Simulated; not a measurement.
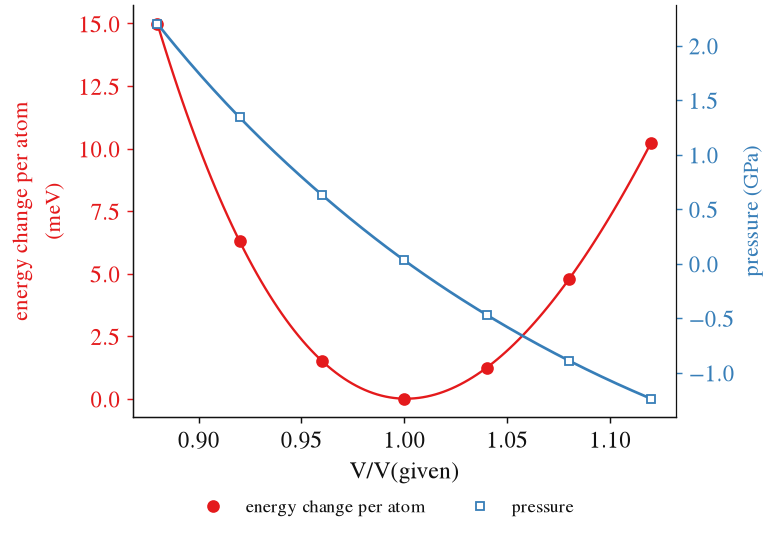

The plot gives the computed energy change per atom and pressure against V/V(given) for Li, space group P6/mmm (No. 191).

Cell as given: a = 4.913 Å, b = 4.913 Å, c = 2.875 Å, α = 90.00°, β = 90.00°, γ = 120.00°; 3 atoms.

Calculation: plane-wave DFT, scalar-relativistic PAW made under PBE with cores redone for the functional, no dispersion; the given relaxed cell is scaled uniformly, energy at zero smearing counts from the unscaled cell, pressure at the given Fermi-Dirac smearing is positive in compression. Level: BLYP, no spin polarisation.

| setting | value |
| --- | --- |
| wave cutoff | 420 eV |
| smearing width | 0.1 eV |
| k mesh | 8×8×12 |

V(given) is 20.03 Å³/atom.

> How stiff is the solid, and where is its volume at rest?

A third-order Birch–Murnaghan fit gives V0 = 20.04 Å³/atom, B0 = 13.6 GPa and B′ = 3.4.

> Read off the course of the pressure.

It falls from 2.20 GPa at V/V(given) 0.88 to −1.24 GPa at 1.12, and changes sign near 1.00.

Run times: 7 timed runs behind this (BLYP equation of state; inputs of 3 atoms) took 0.98 to 1.3 s of wall time each (median 1 s), on 2 threads of Arm Neoverse V2. The hosts were shared with other jobs. The program was a development build.
